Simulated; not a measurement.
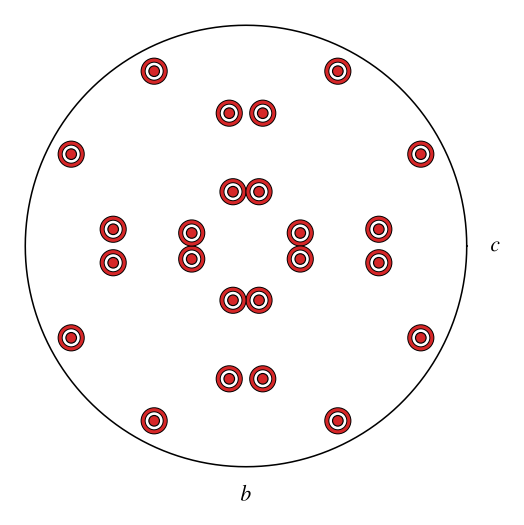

Stereographic projection: filled dots lie in the upper hemisphere, open rings in the lower. The a axis points at the viewer. The poles are all faces of one general form. Computed from the symmetry operations of a computed or model structure of composition PbO2, which need not be its known form.

Name the crystal class.

m-3m (Oh), order 48, cubic system: three fourfold axes, four threefold axes, six twofold axes, nine mirror planes, an inversion centre.

Which physical properties does it allow?

It is centrosymmetric, so neither piezoelectric nor pyroelectric; it is not chiral.

Time and hardware: the PBEsol single point behind this (3 atoms in its input) took 2.1 s of wall time on 4 threads (processor not recorded). The program was a development build.
